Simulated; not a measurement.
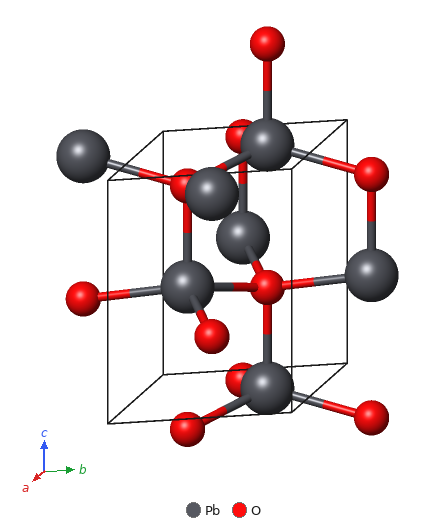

A ball-and-stick picture of a crystal structure, seen slightly off an axis. Thin lines show the conventional unit cell, with boundary atoms drawn in all their periodic places. Every bond is drawn to its end, so some atoms lie outside the box.

PbO, space group P6_3mc (No. 186), a = 4.197 Å, b = 4.197 Å, c = 5.622 Å, α = 90.00°, β = 90.00°, γ = 120.00°. It goes back to a structure type filled with these elements by a generator (whether the compound takes this form wasn't checked). Earlier steps of the study, as a rule a relaxation of our own, may have changed the cell and positions, so they can lie some per cent off the listed ones. The program was used for an electronic-structure calculation on it.

This one geometry was computed with an electronic-structure code (DFT, plane waves, PAW) at six levels of theory: PBE0, r2SCAN, LDA, PBE with spin-orbit coupling, dielectric-dependent PBE0 (fraction 1/eps_inf of PBE) and PBE. It was relaxed beforehand with r2SCAN.

Question: Which level gives the highest pressure at this volume, and what does that say about its equilibrium volume?

Answer: Highest: PBE with spin-orbit coupling (2.2 GPa) and PBE (2.4 GPa), which points to the largest equilibrium volume. Lowest, with the smallest volume: LDA (-3.5 GPa). Levels within 0.5 GPa of each other can't be told apart.

Question: How does the band gap change with the level of theory?

Answer: PBE with spin-orbit coupling: a gap of 1.60 eV, direct; LDA: a gap of 1.75 eV, indirect; PBE: a gap of 1.79 eV, indirect; r2SCAN: a gap of 1.95 eV, indirect; dielectric-dependent PBE0 (fraction 1/eps_inf of PBE): a gap of 2.50 eV, indirect; PBE0: a gap of 3.08 eV, indirect.

Question: Collect the results in a table.

Answer:
| level | cutoff (eV) | k-mesh of the run's cell | gap (eV) | pressure (GPa) |
| --- | --- | --- | --- | --- |
| PBE0 | 420 | 6×6×4 | 3.08 | 0.2 |
| r2SCAN | 500 | 12×12×4 | 1.95 | 0.0 |
| LDA | 420 | 12×12×4 | 1.75 | -3.5 |
| PBE with spin-orbit coupling | 420 | 12×12×4 | 1.60 | 2.2 |
| dielectric-dependent PBE0 (fraction 1/eps_inf of PBE) | 420 | 6×6×4 | 2.50 | 1.2 |
| PBE | 420 | 12×12×4 | 1.79 | 2.4 |

Gaps are taken on the k-mesh, the band path or extra points of each run.

Cost: 6 timed runs behind this (inputs of 4 atoms) took 14 s to 7.6 min of wall time each (median 51 s), on 2 threads of Arm Neoverse N1. Of these: LDA single point, 14 s; PBE band structure, 19 s; r2SCAN single point, 34 s; PBE0 single point, 4.2 min. Launch command: `dft run input.yaml --threads 2 --pin off --max-ram 2211MiB --backend cpu --events-out ev --progress --plain --runs-dir out`. This isn't a like-for-like benchmark. The hosts were shared, so the times are rough. The program was a development build.
